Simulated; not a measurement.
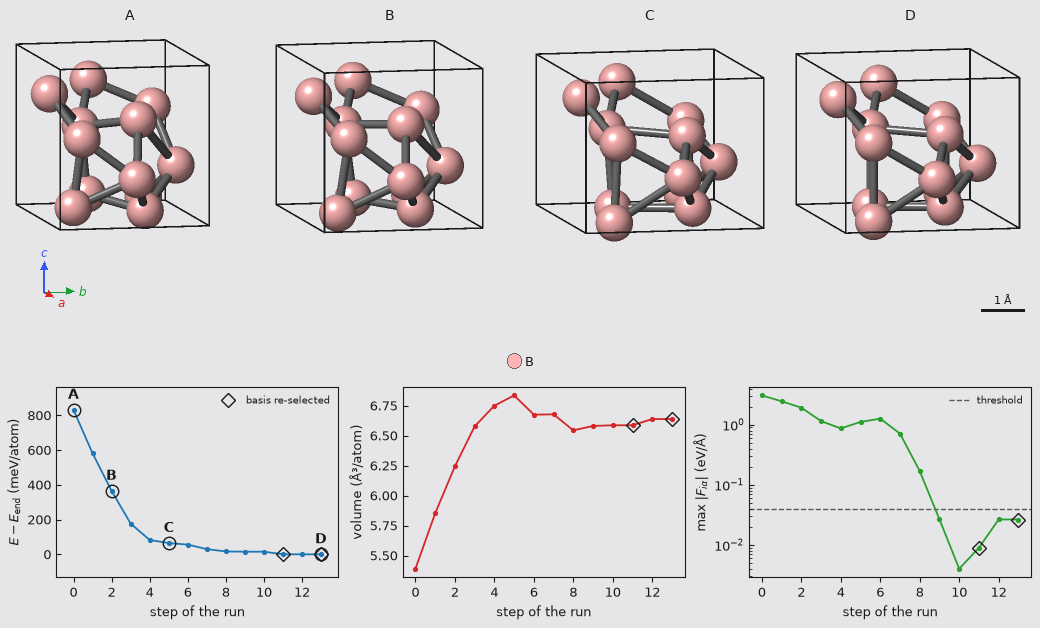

Frames of a relaxation of solid B (a generated structure, set up in Pna2_1) (coarse preliminary run), marked on the history of the run. The picture is a ball-and-stick view of the cell of the calculation, seen slightly off an axis.

The calculation used an electronic-structure code, DFT PBE, scalar-relativistic, plane waves, PAW.

Input file:
```yaml
crystal:
  lattice:
    - [4.77798235, 0.0, 0.0]
    - [0.0, 3.5753901, 0.0]
    - [0.0, 0.0, 3.78580344]
  atoms:
    - { symbol: B, position: [0.14262199, 0.869633, 0.61391598] }
    - { symbol: B, position: [0.35737801, 0.369633, 0.11391598] }
    - { symbol: B, position: [0.64262199, 0.630367, 0.61391598] }
    - { symbol: B, position: [0.85737801, 0.130367, 0.11391598] }
    - { symbol: B, position: [0.101993, 0.45405199, 0.78496599] }
    - { symbol: B, position: [0.119272, 0.81789602, 0.042953] }
    - { symbol: B, position: [0.380728, 0.31789602, 0.542953] }
    - { symbol: B, position: [0.398007, 0.95405199, 0.28496599] }
    - { symbol: B, position: [0.601993, 0.04594801, 0.78496599] }
    - { symbol: B, position: [0.619272, 0.68210398, 0.042953] }
    - { symbol: B, position: [0.880728, 0.18210398, 0.542953] }
    - { symbol: B, position: [0.898007, 0.54594801, 0.28496599] }
basis:
  ecutwfc: 420
kpoints:
  mp_grid: { grid: [4, 6, 4] }
hamiltonian:
  xc: pbe
scf:
  occupations: { method: gaussian, width: 0.1 }
  lower_state_search: "off"
output:
  forces: true
  stress: true
  eigenvalues: true
relax:
  adjacent_minimum: "off"
  f_tol: 0.04
  max_steps: 70
  cell: { stress_tol: 0.4 }
```

Run as
```bash
dft run input.yaml --threads 1 --pin off --max-ram 2560MiB --backend cpu --events-out ev --progress --plain --runs-dir out
```

Question: Describe the path.

Answer: Over 11 accepted moves (13 points after the start) the energy falls by 832 meV per atom. Largest force component: 3.1 eV/Å at the start, 0.027 eV/Å at the end. Pressure: 76.97 GPa at the start and −0.06 GPa at the end. The SCF was repeated twice at an unchanged geometry on a basis and grid sized afresh for the cell, which shifted the energy by 14.8 meV per atom at most. The largest moves relative to the cell, 0.42 Å, are those of B1, B2, B3 and B4. B2 goes along [1 −1 −1]. Cell: a 4.778 → 5.369 Å (+12.4 %), b 3.575 → 4.170 Å (+16.6 %), c 3.786 → 3.558 Å (−6.0 %). Volume +23.2 %. Some distances before and after: B1–B7 1.984 → 2.683 Å, B1–B5 2.196 → 2.775 Å, B1–B6 2.172 → 1.710 Å, B1–B7 (another image) 2.293 → 2.685 Å. New bonds form: B1–B6 (2.17 → 1.71 Å), B2–B7 (2.17 → 1.71 Å), B3–B10 (2.17 → 1.71 Å), B4–B11 (2.17 → 1.71 Å). Among the angles between lasting bonds that change: B5–B4–B9 93.5° → 119.5°, B1–B8–B7 71.3° → 95.6°, B9–B4–B11 139.8° → 118.4°. The space group (tolerance 0.01 Å) goes from Pna2_1 (No. 33) to Pnma (No. 62). The run took 60 s on 1 thread of Intel(R) Xeon(R) Platinum 8488C (Sapphire Rapids) (shared host), peak memory 0.4 GiB. From step 0 to 2: B atoms move most (0.09 Å), volume +15.8 %, energy −466 meV per atom. From step 2 to 5: B atoms move most (0.39 Å), volume +9.5 %, energy −301 meV per atom. From step 5 to 13: B atoms move most (0.13 Å), volume −2.9 %, energy −65.0 meV per atom.

Limits of the set-up: the k-point mesh is coarse for a cell with partly filled bands.
